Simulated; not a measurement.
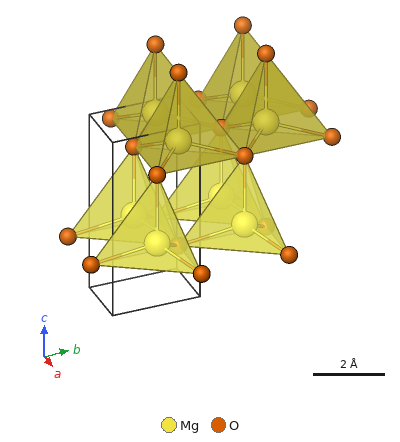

Fig. 1: The input geometry (polyhedral view of the cell of the calculation, repeated 2 × 2 × 1, seen slightly off an axis; polyhedra are completed across the faces of the cell).

Band-structure calculation of MgO (part 1 of 2)

The run: band-structure calculation of MgO (P6₃mc, 4 atoms in the cell). Method and program: DFT, r2SCAN0, plane waves, PAW, no spin polarisation.

The structure was built on a prototype by a generator. The geometry comes from this level: r2SCAN.

**What the program printed**
```
Warning: output.stress: scf.convergence.dr2_threshold = 1e-7 eV (the SCF's general default) is looser than the 4e-10 eV advised for a printed stress (1e-10 eV for each atom of the cell: 4). What an SCF threshold leaves in a stress goes as its square root, and in the free energy as the threshold itself, and one threshold admits the most on a small cell: of the crystals measured, under no hybrid functional and no lock of the moments, on runs that ended without the residual-converged pass, on stresses that held no estimate of that error, the worst erred by over 100 MPa in a component at 1e-7 eV an atom and by under 5 at 1e-10. Set scf.convergence.dr2_threshold to 4e-10 eV or tighter. The threshold is an SCF's pass mark: one that does not reach it within its budget of iterations ends unconverged, or closes short of it on a stop that the run arms, and scf.convergence.dr2_threshold's page says what that costs each kind of run
Warning: output.stress: scf.exx.energy_threshold = 1e-6 eV is looser than the 4e-8 eV advised for a stress under a hybrid functional (1e-8 eV for each atom of the cell: 4). Every SCF of the exchange loop can meet its threshold on dr2 while the loop round them stops early: no threshold on dr2 bounds what that leaves in the stress. Set scf.exx.energy_threshold to 4e-8 eV or tighter. The threshold is the loop's pass mark: a loop that does not reach it within its budget of cycles ends unconverged, and scf.exx.energy_threshold's page has the law
scf.n_extra_bands = 5 over 16 filled bands (N_el = 32.0): the run solves 21 bands
Engine: dft, aarch64-unknown-linux-gnu
Pseudopotentials: kind: paw
Pseudopotential: Mg, paw, valence charge 10, recommended cutoff 500 eV (meta_gga), Mg.paw
Pseudopotential: O, paw, valence charge 6, recommended cutoff 500 eV (meta_gga), O.paw
Functional definition: r2SCAN0
  parameter a = 0.25
  parameter k0 = 0.174
  parameter k1 = 0.065
  parameter a1 = 4.9479
  exchange = (1 - a)*r2scan_x(k0 = k0, k1 = k1, a1 = a1) + a*exact_x
  correlation = r2scan_c
davidson cushion auto → on  (no smearing: the cushion is to keep the highest requested band from converging to the state above it; pin scf.eigensolver.cushion to override)
Crystal: 4 atoms, lattice volume = 47.141 Å³
Basis set: ecut = 500 eV, 1153 PW (Γ), exchange–correlation on 96×96×160 points (64 copies of the dense FFT grid, shifted against one another)
Bands: 21, of which v1, the nominal top of the filled ones, is band 16 counted from 1 (15 counted from 0)
Symmetry: 12 space group operations
Space group: P63mc (ITA 186), of the structure as read, at distance tolerance 3.6e-5 Å
k-points: 21 of 144 (time reversal used)
Non-local potential: Mg, projectors of the file, l = 0: 3, l = 1: 2, l = 2: 1
Non-local potential: O, projectors of the file, l = 0: 2, l = 1: 2, l = 2: 1
PAW form: soft (Blöchl's): semilocal exchange-correlation on the pseudo side does not see the compensation charge
PAW frozen core: Mg, regenerated for the run's functional, and the local potential with it (the file was generated under x = pbe(κ = 0.804, μ = 0.2195149727645171), c = pbe(β = 0.06672455060314922))
PAW frozen core: O, regenerated for the run's functional, and the local potential with it (the file was generated under x = pbe(κ = 0.804, μ = 0.2195149727645171), c = pbe(β = 0.06672455060314922))
PAW one-centre angular grid: Mg, 302 points (default); XC on 224 Gauss nodes
PAW one-centre angular grid: O, 302 points (default); XC on 160 Gauss nodes
Initial density: superposition of atomic densities (neutral atoms: chi_scale 0, normalization atom), corrected by the library's trained network
Initial wavefunctions: pseudopotential atomic-orbital guess
Functional: x = r2scan, c = r2scan; τ floored in thin density (d = 2e-4 eV/Å³), warm-up for x = 0.75 r2scan + 0.25 exact, c = r2scan; τ floored in thin density (d = 2e-4 eV/Å³)
SCF iter   1: F=—  HF=-4996.113038 eV  |F-HF|=—  |Δ(HF+E_count)|=         —  Δρ=8.46e-3  dr2=1.78e-2  dr2_τ=1.34e-1  ethr=1.77e-3  ⟨swp⟩=9.3  Hψ=2265  notcnv=0
preconditioner: auto → none  [insulator: Δε(μ)=4.271 eV  Ē_g=16.277 eV  n_scr=22 (ndim 8)  ℏωp=21.6 eV  f_vac=0.032]
SCF iter   2: F=—  HF=-4996.215350 eV  |F-HF|=—  |Δ(HF+E_count)|=   1.02e-1  Δρ=4.08e-3  dr2=2.43e-3  dr2_τ=5.32e-4  ethr=5.56e-5  ⟨swp⟩=4.1  Hψ=1529  notcnv=0
SCF iter   3: F=-4996.215422 eV  HF=-4996.215723 eV  |F-HF|=3.01e-4  |Δ(HF+E_count)|=   3.74e-4  Δρ=1.11e-3  dr2=6.01e-4  dr2_τ=8.02e-5  ethr=7.61e-6  ⟨swp⟩=3.0  Hψ=1194  notcnv=0
SCF 1 stopped early in 3 iterations: F = -4996.215422 eV  dr2 = 6.01e-4
  greatest PAW one-centre occupation: 1.000 electrons in one spin orbital (limit 2), on the Mg atom at site 1 (counted from 0), in its partial waves of l = 0
Initial density: handed on by an earlier stage of this run
Initial wavefunctions: those handed on with the density
Functional: x = 0.75 r2scan + 0.25 exact, c = r2scan; τ floored in thin density (d = 2e-4 eV/Å³)
Frozen-core exchange: fock
SCF iter   1: F=—  HF=-4995.034543 eV  |F-HF|=—  |Δ(HF+E_count)|=         —  Δρ=4.71e-3  dr2=9.80e-3  dr2_τ=3.47e-4  ethr=1.88e-5  ⟨swp⟩=5.2  Hψ=1839  notcnv=0
preconditioner: auto → none  [insulator: Δε(μ)=6.308 eV  Ē_g=18.833 eV  n_scr=22 (ndim 8)  ℏωp=21.6 eV  f_vac=0.040]
iter 2 solved again at ethr=1.42e-6 eV; its pass at ethr=1.88e-5 eV (dr2=4.54e-4 eV) is discarded
SCF iter   2: F=—  HF=-4995.031620 eV  |F-HF|=—  |Δ(HF+E_count)|=   2.92e-3  Δρ=1.69e-3  dr2=8.93e-4  dr2_τ=8.43e-5  ethr=1.42e-6  ⟨swp⟩=2.0  Hψ=2137  notcnv=0
SCF iter   3: F=—  HF=-4995.035207 eV  |F-HF|=—  |Δ(HF+E_count)|=   3.59e-3  Δρ=7.74e-4  dr2=3.59e-4  dr2_τ=1.66e-5  ethr=1.42e-6  ⟨swp⟩=3.1  Hψ=1119  notcnv=0
SCF iter   4: F=—  HF=-4995.035108 eV  |F-HF|=—  |Δ(HF+E_count)|=   9.94e-5  Δρ=7.85e-5  dr2=1.31e-5  dr2_τ=2.26e-7  ethr=1.07e-6  ⟨swp⟩=3.0  Hψ=1089  notcnv=0
SCF iter   5: F=—  HF=-4995.035164 eV  |F-HF|=—  |Δ(HF+E_count)|=   5.63e-5  Δρ=1.08e-4  dr2=6.76e-6  dr2_τ=3.77e-7  ethr=7.34e-9  ⟨swp⟩=4.1  Hψ=1628  notcnv=0
SCF iter   6: F=-4995.035162 eV  HF=-4995.035162 eV  |F-HF|=4.43e-7  |Δ(HF+E_count)|=   1.85e-6  Δρ=3.33e-5  dr2=1.25e-6  dr2_τ=4.52e-8  ethr=7.34e-9  ⟨swp⟩=3.9  Hψ=1305  notcnv=0
SCF 2 stopped early in 6 iterations: F = -4995.035162 eV  dr2 = 1.25e-6
  Residual-converged pass: ⟨swp⟩=3.0  Hψ=1205  notcnv=0  max |occ|·‖R‖ = 5.9e-6 eV (tolerance 6.7e-6 eV)  dr2=1.25e-6  dr2_τ=4.55e-8  dr2_onsite=4.56e-8  max |Δocc| = 0.0e0
hybrid outer 1: dexx = +3.802e-3 eV, tail = 4.85e-5 eV
Frozen-core exchange: fock
SCF iter   1: F=—  HF=-4995.035169 eV  |F-HF|=—  |Δ(HF+E_count)|=         —  Δρ=3.99e-5  dr2=2.86e-7  dr2_τ=2.89e-8  ethr=7.58e-7  ⟨swp⟩=2.1  Hψ=990  notcnv=0
preconditioner: auto → none  [insulator: Δε(μ)=6.300 eV  Ē_g=18.791 eV  n_scr=22 (ndim 8)  ℏωp=21.6 eV  f_vac=0.048]
SCF iter   2: F=—  HF=-4995.035169 eV  |F-HF|=—  |Δ(HF+E_count)|=   1.97e-7  Δρ=1.88e-5  dr2=1.52e-7  dr2_τ=1.07e-8  ethr=7.75e-10  ⟨swp⟩=4.0  Hψ=1743  notcnv=0
SCF iter   3: F=—  HF=-4995.035169 eV  |F-HF|=—  |Δ(HF+E_count)|=   3.97e-8  Δρ=4.53e-6  dr2=6.00e-9  dr2_τ=1.14e-9  ethr=4.23e-10  ⟨swp⟩=3.0  Hψ=1077  notcnv=0
SCF iter   4: F=-4995.035169 eV  HF=-4995.035169 eV  |F-HF|=9.78e-10  |Δ(HF+E_count)|=   1.36e-8  Δρ=2.24e-6  dr2=1.04e-9  dr2_τ=1.25e-10  ethr=1.69e-11  ⟨swp⟩=3.7  Hψ=1444  notcnv=0  defer=3
SCF 3 converged in 4 iterations: F = -4995.035169 eV  dr2 = 1.04e-9
  Residual-converged pass: ⟨swp⟩=3.0  Hψ=1076  notcnv=0  max |occ|·‖R‖ = 4.9e-7 eV (tolerance 6.3e-7 eV)  dr2=1.03e-9  dr2_τ=1.24e-10  dr2_onsite=4.30e-10  max |Δocc| = 0.0e0
```

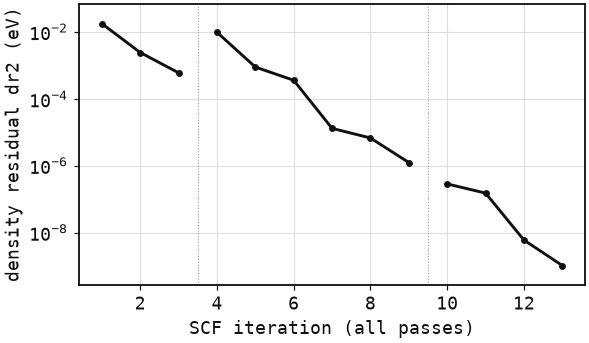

Fig. 2: Convergence of the self-consistent field: density residual dr2 against the SCF iteration. The run starts with a semilocal functional; after that each stretch between dotted lines is one SCF of the hybrid functional between two exact rebuilds of the exchange operator by the outer loop. Early passes are stopped at a loose threshold. The passes take 3, 6 and 4 iterations.

```
hybrid outer 2: dexx = +2.342e-7 eV, tail = 7.82e-9 eV, Δε = 9.75e-4 eV (about 3.04e-5 eV left of the loop's levels), ΔF = 5.07e-4 eV/Å (tail 1.73e-4)
NSCF: frozen V_eff on 6 k-points
hybrid SCF converged: 2 outer / 10 inner (+3 warm-up), last move |dexx| = 2.34e-7 eV, tail = 7.82e-9 eV
Stability not checked: this state was not tested for a lower state beside it, because the functional holds exact exchange (a hybrid, or Hartree-Fock), whose exchange loop this test does not read (fock_operator; see scf.lower_state_search)
Free energy (F): -4995.035169 eV
Frozen-core exchange: fock
Harris-Foulkes:  -4995.035169 eV  (|F-HF|=9.78e-10)
Internal energy: -4995.035169 eV  (E = F + TS)
E sigma→0 (E₀):  -4995.035169 eV
Fermi energy:    3.093512 eV
--- Per-component energies (eV) ---
  E_band       = -801.738930
  E_kinetic    = 511.784073
  E_local      = -3735.638570  (includes V_loc(G=0)·N_el)
  E_nonlocal   = 282.824767
  E_hartree    = 1335.241783
  E_xc         = -158.546314
  E_vxc        = -225.032340  (∫ρ·V_xc dr)
  E_exx        = -156.462381  (= α·E_x^exact, valence–valence)
  E_paw        = -800.241432  (= ΣΔE_a)
  E_vpaw       = -5.929222  (= ΣTr[D̂ρ^β])
  E_aug_tail   = 0.002042  (compensation charges beyond the density's cutoff)
  E_vtau       = 12.693025  (kinetic-family band-sum trace: ∫τ·v_τ [+ j·A + Jᵃ·Aᵃ] dr)
  E_ewald      = -2273.795631
  E_core_change = -0.203505  (= ΣΔE_core)
  E_smearing   = -0.000000  (= −TS)
  E_closure    = -0.000000  (closes the sum)
  Σ components = -4995.035169   (vs F -4995.035169, Δ=0.00e0)
--- Forces (eV/Å), atoms counted from 1 ---
  atom   1  Mg     0.00000000    -0.00000000     0.01020796
  atom   2  Mg    -0.00000000     0.00000000     0.01020796
  atom   3  O      0.00000000     0.00000000    -0.01034382
  atom   4  O     -0.00000000     0.00000000    -0.01034382
  max |Σ_I F_I| component: 2.72e-4 eV/Å
--- Stress (GPa, compression-positive) ---
       -2.373151      -0.000000       0.000000
       -0.000000      -2.373151      -0.000000
        0.000000      -0.000000      -2.195918
  P = ⅓ Tr σ = -2.3141 GPa (-23.141 kbar)
--- Band table (eV; the first three rows and the last of 21) ---
  k-point 0: bands = ["-74.7941", "-74.7899", "-38.6353", "-38.5852", "-38.5811", "-38.5811", "-38.5724", "-38.5724", "-15.2404", "-14.4091", "-0.3733", "2.3426", "2.3426", "2.6946", "2.6946", "3.0935", "9.3941", "14.8124", "16.6762", "20.7015", "20.7015"]
  k-point 1: bands = ["-74.7935", "-74.7905", "-38.6280", "-38.5926", "-38.5798", "-38.5798", "-38.5737", "-38.5737", "-15.1249", "-14.5376", "-0.0013", "2.3459", "2.3917", "2.3917", "2.6402", "2.6402", "10.2705", "13.7667", "17.7361", "20.7628", "20.7628"]
  k-point 2: bands = ["-74.7920", "-74.7920", "-38.6103", "-38.6103", "-38.5767", "-38.5767", "-38.5767", "-38.5767", "-14.8377", "-14.8377", "1.0176", "1.0176", "2.5134", "2.5134", "2.5134", "2.5134", "12.0122", "12.0122", "19.6596", "19.6596", "21.2267"]
  k-point 20: bands = ["-74.7901", "-74.7901", "-38.6219", "-38.6219", "-38.5933", "-38.5933", "-38.5876", "-38.5876", "-14.3545", "-14.3545", "0.3667", "0.3667", "0.8827", "0.8827", "2.6835", "2.6835", "14.5946", "14.5946", "16.2682", "16.2682", "19.6446"]
```

**File bands.tsv**
```
# k_distance	band_0	band_1	band_2	band_3	band_4	band_5	band_6	band_7	band_8	band_9	band_10	band_11	band_12	band_13	band_14	band_15	band_16	band_17	band_18	band_19	band_20
# fermi_ev = 3.093512
# lock_threshold_ev = 1e-6
# [0, 0, 0] at k_distance = 0.000000
# [0.5, 0, 0] at k_distance = 1.103211
# [0.3333333333, 0.3333333333, 0] at k_distance = 1.740151
# [0, 0, 0.5] at k_distance = 3.158664
# [0.5, 0, 0.5] at k_distance = 4.261876
# [0.3333333333, 0.3333333333, 0.5] at k_distance = 4.898815
# levels_relative_to = fermi_ev
# free_energy_ev = -4995.035169
# largest_residual_norms_ev = 7.001e-5 6.767e-5 1.576e-4 1.863e-4 1.856e-4 1.857e-4 2.510e-4 2.526e-4 3.521e-4 3.765e-4 6.849e-4 8.636e-4 9.814e-4 7.243e-4 9.216e-4 1.224e-3 1.184e-3 1.196e-3 1.370e-3 1.636e-3 1.896e-3
0.000000	-77.887635	-77.883379	-41.728832	-41.678712	-41.674605	-41.674605	-41.665921	-41.665921	-18.333922	-17.502619	-3.466768	-0.750875	-0.750875	-0.398958	-0.398958	0.000000	6.300539	11.718851	13.582692	17.607946	17.607946
```

Time and hardware: the r2SCAN0 single point behind this (4 atoms in its input) took 94 s of wall time on 2 threads of Arm Neoverse N1, with a peak memory of 1.2 GiB. Launch command: `dft run input.yaml --threads 2 --pin off --max-ram 2211MiB --backend cpu --events-out ev --progress --plain --runs-dir out`. The host was shared with other jobs. The program was a development build.
